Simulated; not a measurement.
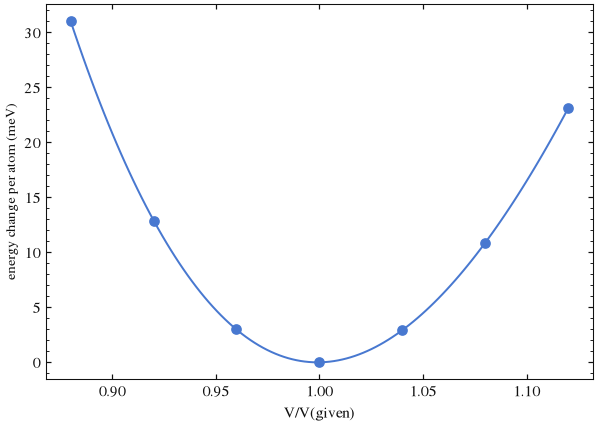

The figure shows the energy change per atom against V/V(given) for Sr, space group P6/mmm (No. 191).

Starting cell:
```cif
data_structure
_symmetry_space_group_name_H-M 'P 1'
_symmetry_Int_Tables_number 1
_cell_length_a 6.8520
_cell_length_b 6.8520
_cell_length_c 4.0919
_cell_angle_alpha 90.000
_cell_angle_beta 90.000
_cell_angle_gamma 120.000
_cell_volume 166.38
loop_
_atom_site_label
_atom_site_type_symbol
_atom_site_fract_x
_atom_site_fract_y
_atom_site_fract_z
_atom_site_occupancy
Sr1 Sr 0.00000 0.00000 0.00000 1
Sr2 Sr 0.33333 0.66667 0.50000 1
Sr3 Sr 0.66667 0.33333 0.50000 1
```

Computed with an electronic-structure code: plane-wave DFT, scalar-relativistic PAW made under PBE with cores redone for the functional, no dispersion; the given relaxed cell is scaled uniformly, energy at zero smearing counts from the unscaled cell, pressure at the given Fermi-Dirac smearing is positive in compression. Level: PBE, no spin polarisation.

wave cutoff 420 eV; smearing width 0.1 eV; k mesh 7×7×10.

V(given) is 55.46 Å³/atom.

From this curve and the settings, what does the calculation give for the pressure at the same points?

The pressure falls from 1.72 GPa at V/V(given) 0.88 to −1.04 GPa at 1.12, and changes sign near 1.00.

```
V/V(given)  pressure (GPa)
      0.88            1.72
      0.92            1.05
      0.96            0.49
      1.00            0.01
      1.04           -0.40
      1.08           -0.75
      1.12           -1.04
```

Timing: 7 timed runs behind this (PBE equation of state; inputs of 3 atoms) needed 13 to 16 s of wall time each (median 15 s), on one thread (processor not recorded). The program was a development build.
